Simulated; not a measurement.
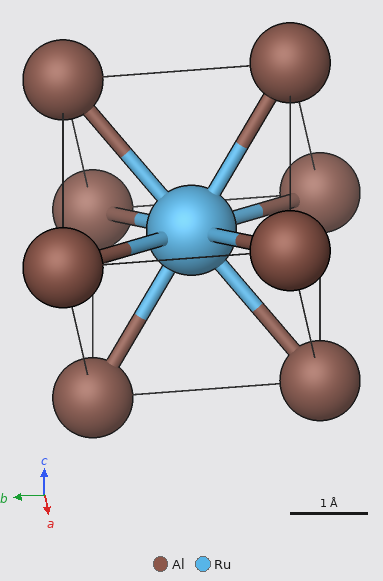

Normal modes of crystalline AlRu (a generated structure), at the zone centre. The picture is a ball-and-stick view of the cell of the calculation, seen from a free direction.

The calculation used DFT PBE, scalar-relativistic, plane waves, PAW.

Input file:
```yaml
crystal:
  lattice:
    - [3.006013397, 0.0, 0.0]
    - [0.0, 3.006013397, 0.0]
    - [0.0, 0.0, 3.006013397]
  atoms:
    - { symbol: Al, position: [0.0, 0.0, 0.0] }
    - { symbol: Ru, position: [0.5, 0.5, 0.5] }
basis:
  ecutwfc: 420
kpoints:
  mp_grid: { grid: [20, 20, 20] }
hamiltonian:
  xc: pbe
scf:
  occupations: { method: fermi_dirac, width: 0.15 }
output:
  eigenvalues: true
phonons:
  method: dfpt
  eigenvectors: true
```

Command:
```bash
dft run input.yaml --threads 1 --pin off --max-ram 2560MiB --backend cpu --events-out ev --progress --plain --runs-dir out
```

The frequencies depend somewhat on the k-mesh and the smearing.

List the optical modes.

The calculation's cell holds 2 atoms, so there are 3 optical modes, in 1 level. The optical modes span T₁u. No level is unstable.

```csv
level,symmetry,frequency (cm⁻¹),activity
1,T₁u,306,infrared-active
```

In this calculation the crystal has no gap, so free carriers would screen its infrared response.

The modes drawn as arrows (one member of each degenerate set):

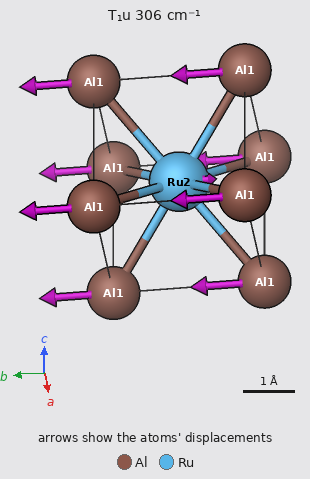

Time and hardware: the PBE phonon run behind this needed 2.4 min (wall time) on one thread of Intel Xeon at 2.5 GHz (Skylake/Cascade Lake), with a peak memory of 1 GiB. The host was shared, so the time is rough. The program was a development build.
